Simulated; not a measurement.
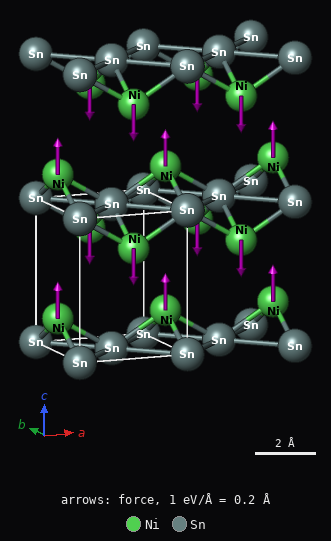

Starting geometry of a crystal of NiSn (built on the litharge_129 type) (coarse preliminary run) with the computed forces as purple arrows. The picture is a ball-and-stick view of the cell of the calculation, repeated 2 × 1 × 2 with one cell outlined, seen slightly off an axis.

Case: litharge type (P4/nmm, No. 129).

Theory: DFT PBE, scalar-relativistic, plane waves, PAW.

The input:
```yaml
crystal:
  lattice:
    - [3.8882847763, 0.0, 0.0]
    - [0.0, 3.8882847763, 0.0]
    - [0.0, 0.0, 4.9131859266]
  atoms:
    - { symbol: Ni, position: [0.0, 0.5, 0.2351] }
    - { symbol: Ni, position: [0.5, 0.0, 0.7649] }
    - { symbol: Sn, position: [0.0, 0.0, 0.0] }
    - { symbol: Sn, position: [0.5, 0.5, 0.0] }
basis:
  ecutwfc: 420
kpoints:
  mp_grid: { grid: [4, 4, 4] }
hamiltonian:
  xc: pbe
scf:
  occupations: { method: gaussian, width: 0.1 }
  lower_state_search: "off"
output:
  forces: true
  stress: true
  eigenvalues: true
relax:
  adjacent_minimum: "off"
  f_tol: 0.04
  max_steps: 70
  cell: { stress_tol: 0.4 }
```

Launched with:
```bash
dft run input.yaml --threads 1 --pin off --max-ram 2560MiB --backend cpu --events-out ev --progress --plain --runs-dir out
```

Q: What follows when this structure is relaxed?

A: It isn't relaxed: the largest force vector, on Ni atoms, is 6.38 eV/Å. The atoms end up moving mostly along the starting forces (cosine between the two patterns 1.00). Over 11 accepted moves (14 points after the start) the energy falls by 1367 meV per atom. The largest force component goes from 6.4 to 0.00039 eV/Å. Pressure: 48.45 GPa at the start and 0.09 GPa at the end. The line search rejected the trial step at point 9 of the run, counted from 0. The SCF was repeated twice at an unchanged geometry on a basis and grid sized afresh for the cell, which shifted the energy by 9.9 meV per atom at most. The largest moves relative to the cell, 0.87 Å, are those of Ni1 and Ni2. Ni1 goes along +c. Sn stays in place. The volume changes by −11.5 %, with a = b 3.888 → 4.468 Å (+14.9 %), c 4.913 → 3.291 Å (−33.0 %). Some distances before and after: Ni1–Sn3 4.231 → 2.775 Å, Ni1–Sn3 (another image) 2.261 → 2.775 Å, Sn3–Sn4 2.749 → 3.159 Å. Bond angles that change, for instance: Sn3–Ni1–Sn3 118.6° → 107.3°, Sn3–Ni1–Sn4 74.9° → 69.4°. The space group (tolerance 0.01 Å) goes from P4/nmm (No. 129) to P4/mmm (No. 123).

Limits of the set-up: the k-point mesh is coarse for a cell with partly filled bands.

Run time: the PBE cell relaxation behind this (4 atoms in its input) needed 75 s on one thread of Arm Neoverse V1, with a peak memory of 0.36 GiB. The host was shared, and the program was a development build.
